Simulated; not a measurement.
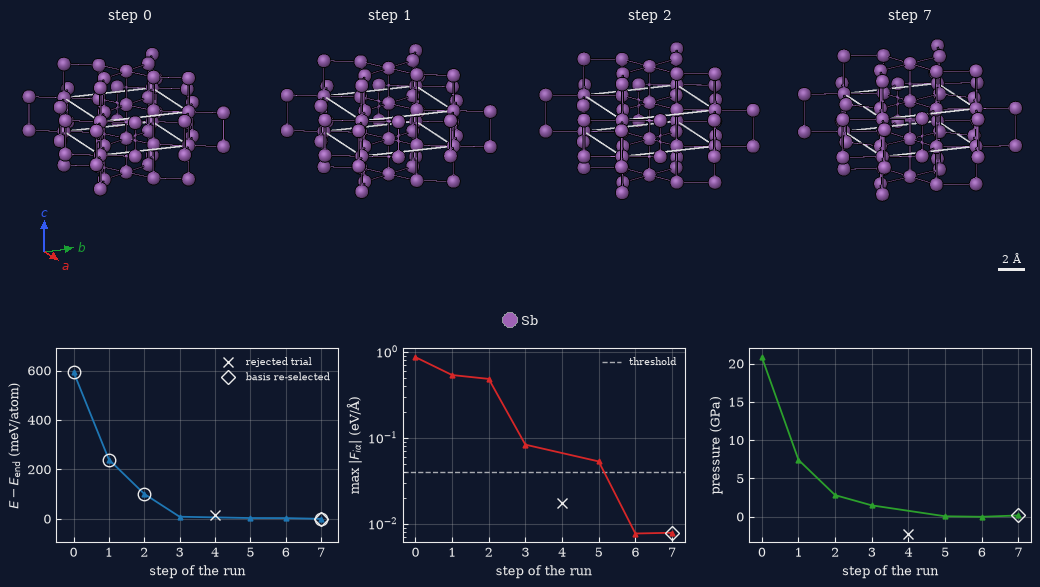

Frames of a relaxation of a crystal of Sb (a generated structure, set up in P4/mbm) (coarse preliminary run), marked on the history of the run. The picture is a ball-and-stick view of the cell of the calculation, seen slightly off an axis.

The calculation used DFT PBE, scalar-relativistic, plane waves, PAW. Settings: plane-wave cutoff 420 eV; k-point mesh 2 × 2 × 6; occupations gaussian; smearing width 0.1 eV; no spin polarisation; cell and atoms relaxed; force threshold 0.04 eV/Å; at most 70 steps.

### Describe the path.

The largest moves relative to the cell, 0.52 Å, are those of Sb atoms. Cell: a = b 7.561 → 8.016 Å (+6.0 %), c 2.773 → 3.103 Å (+11.9 %). Volume +25.8 %. Among the contacts that change: Sb–Sb 3.781 → 2.963 Å, Sb–Sb 2.786 → 3.140 Å, Sb–Sb 2.773 → 3.103 Å. Bond angles that change, for instance: Sb–Sb–Sb 147.4° → 129.0°. The space group stays P4/mbm (No. 127). The energy falls by 595 meV per atom in 5 accepted moves (7 points after the start). Largest force component: 0.86 eV/Å at the start, 0.0078 eV/Å at the end. Pressure: 20.85 GPa at the start and 0.16 GPa at the end. The line search rejected the trial step at point 4 of the run, counted from 0. The SCF was repeated once at an unchanged geometry on a basis and grid sized afresh for the cell, which shifted the energy by 3.0 meV per atom at most. Cost: 70 s on 1 thread of Arm Neoverse V1, on a shared host, peak memory 0.45 GiB. Energy changes below include the shifts from bases selected anew. From step 0 to 1: Sb atoms move most (0.08 Å), volume +13.4 %, energy −355 meV per atom. From step 1 to 2: Sb atoms move most (0.20 Å), volume +4.8 %, energy −139 meV per atom. From step 2 to 7: Sb atoms move most (0.23 Å), volume +5.8 %, energy −101 meV per atom.

Limits of the set-up: the k-point mesh may be coarse for a cell with partly filled bands.
